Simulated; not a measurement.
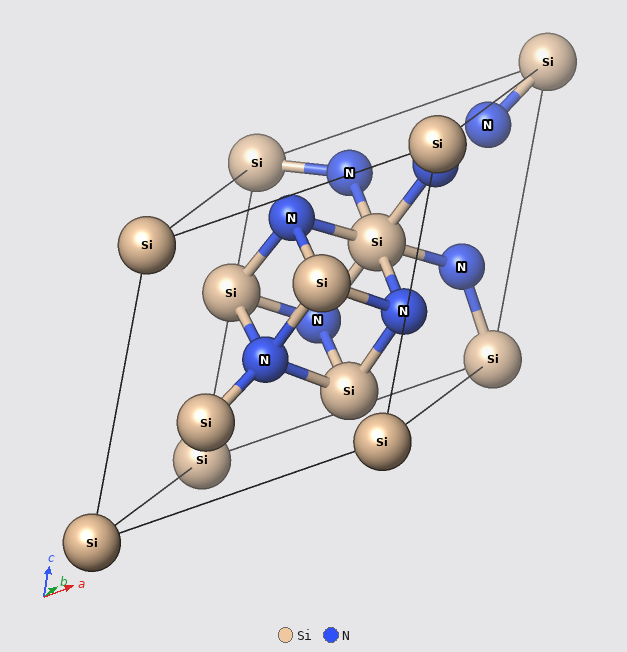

This ball-and-stick model is shown slightly off an axis. One simulation cell is outlined, and atoms on its boundary appear in each equivalent place.

```
CELL_PARAMETERS angstrom
0.00000 3.79469 3.79469
3.79469 0.00000 3.79469
3.79469 3.79469 0.00000
ATOMIC_POSITIONS crystal
Si 0.62500 0.62500 0.62500
Si 0.12500 0.62500 0.62500
Si 0.62500 0.62500 0.12500
Si 0.62500 0.12500 0.62500
N 0.38080 0.38080 0.38080
N 0.39240 0.86920 0.86920
N 0.38080 0.38080 0.85760
N 0.86920 0.39240 0.86920
N 0.85760 0.38080 0.38080
N 0.86920 0.86920 0.86920
N 0.38080 0.85760 0.38080
N 0.86920 0.86920 0.39240
Si 0.00000 0.00000 0.00000
Si 0.25000 0.25000 0.25000
```

Electronic-structure method: unnamed code, DFT, PAW plane waves, r2SCAN. Parameters: plane-wave cutoff 500 eV, a 6×6×6 sampling of the Brillouin zone, Fermi-Dirac smearing of 0.044 eV, no spin polarisation. The pressure of the cell is 19 GPa.

**Predict the Bader charges.**

Si +3.23 e; N -2.42 e.

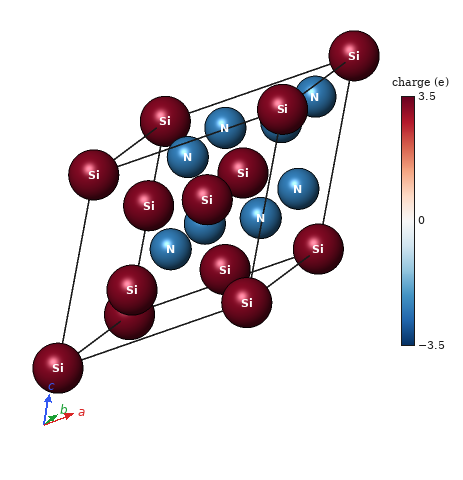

The atoms coloured by those charges.

Shown is a generated cell, made by putting these elements into a known structure type (the compound may or may not exist in this form), as it stood before any relaxation. It went into a calculation with the program.

At this level of theory the cell isn't at rest (compressed, at 19 GPa), so its distances can differ from those at equilibrium, the more so the softer the solid.

The run behind this (14 atoms in its input) took 2.6 min on one thread of Arm Neoverse V2. Command: `dft run input.yaml --threads 1 --pin off --max-ram 2560MiB --backend cpu --events-out ev --progress --plain --runs-dir out`. The host was shared with other jobs. The program was a development build.
